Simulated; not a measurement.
System: rocksalt LuN, space group Fm-3m (No. 225), 2 atoms in the primitive cell, relaxed with r2SCAN; unstrained, cubic a = 4.738 Å. The cell is strained along x with the other two lengths held; symmetry fixes the atoms. Points keep the names of the unstrained cell; those that the strain makes unlike carry their directions on the cubic axes x, y, z. Computed with an electronic-structure code: r2SCAN, built-in PAW set, no spin polarisation, no spin-orbit coupling, 10×10×10 k mesh, 500 eV cutoff.

At 0 % the lowest conduction levels at the points plotted lie 0.20 eV (X [010]/[001]), 0.20 eV (X [100]) and 3.55 eV (Γ) above the valence top at Γ.

Q: How does each level move from 0 % to +3 %?

A: X [010]/[001] rises by 0.04 eV, X [100] rises by 0.13 eV and Γ falls by 0.22 eV. Unstrained, the X points are equivalent. At +3 % the lowest conduction level is 0.24 eV at X [010]/[001] and 0.33 eV at X [100] above the valence top, a splitting of 0.09 eV, or 30 meV for each 1 % of strain on average.

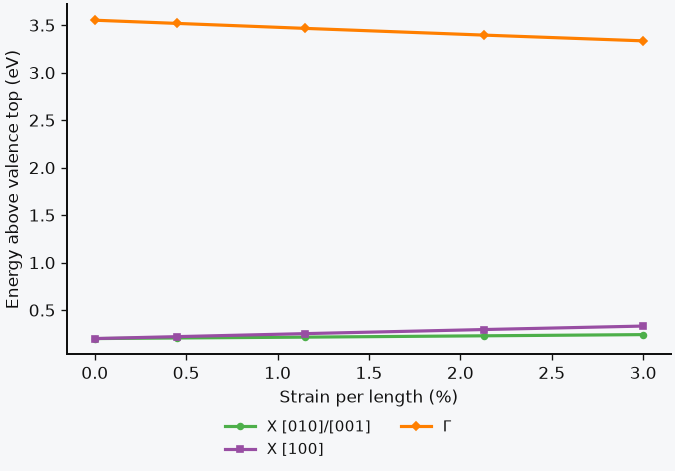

Lowest conduction level at each named k point, counted from the valence-band top at Γ.

```
 strain  X [010]/[001] (eV)  X [100] (eV)  Γ (eV)
    0 %                0.20          0.20    3.55
+0.45 %                0.21          0.22    3.52
+1.15 %                0.22          0.25    3.47
+2.13 %                0.23          0.30    3.40
   +3 %                0.24          0.33    3.33
```

The strain splits the threefold valence top at Γ, and levels count from its highest part. Spin-orbit coupling is left out, which matters for Lu. The PAW data sets were made with another functional. LDA, GGA and most meta-GGA functionals understate gaps. Semilocal functionals put the filled 4f levels of Lu too high. The cell was built by a generator and needn't be a form met in nature.

Cost: 5 timed runs behind this (r2SCAN single point; inputs of 2 atoms) took 2 to 13 s of wall time each (median 12 s), on 2 to 4 threads (processor not recorded). Launch command of the longest: `dft run input.yaml --threads 2 --pin off --max-ram 2211MiB --backend cpu --events-out ev --progress --plain --runs-dir out`. The program was a development build.
